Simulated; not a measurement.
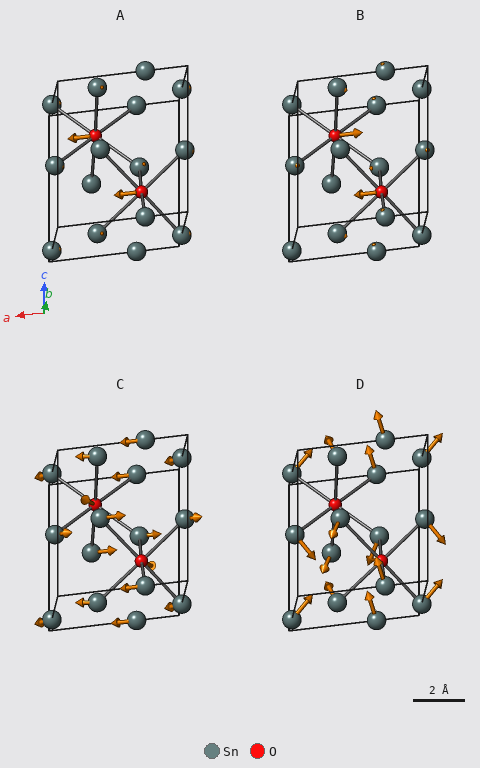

Four optical modes of solid Sn3O (a generated structure) relaxed at 3 GPa at the zone centre, in no order (one member of each degenerate set). The orange arrows give the relative displacements of the atoms. A ball-and-stick model of the cell of the calculation, seen from a free direction.

Theory: DFT PBEsol, scalar-relativistic, plane waves, PAW. (plane-wave cutoff 420 eV; k-point mesh 6 × 6 × 6; occupations fermi dirac; smearing width 0.15 eV; target pressure 3 GPa; no spin polarisation)

The frequencies depend somewhat on the k-mesh and the smearing.

Question: Rank the modes by frequency, softest first.

Answer: A (100i cm⁻¹), C (14i cm⁻¹), D (87 cm⁻¹), B (145 cm⁻¹). A, E₁: The O sublattice moves against the Sn sublattice, along a; it stretches short O–Sn bonds (2.42 Å); the kinetic energy is shared as O 93 %, Sn 7 %. C, E₂: Atoms of one kind move against one another, with no net shift of any sublattice; the kinetic energy is shared as Sn 91 %, O 9 %. D, B₂: The O atoms stay at rest; atoms of one kind move against one another, with no net shift of their sublattice; it mainly bends the O–Sn bonds. B, E₂: Atoms of one kind move against one another, with no net shift of any sublattice; it stretches short O–Sn bonds (2.42 Å); the kinetic energy is shared as O 76 %, Sn 24 %. Not drawn: 1 imaginary level (114i cm⁻¹), so the structure is unstable. The crystal is metallic in this run.

The PBEsol phonon run behind this needed 6.6 min (wall time) on 2 threads of virtual AMD Turin (Zen 5), with a peak memory of 3.5 GiB. The command was `dft run input.yaml --threads 2 --pin off --max-ram 6144MiB --backend cpu --events-out ev --progress --plain --runs-dir out`. The host was shared with other jobs. The program was a development build.
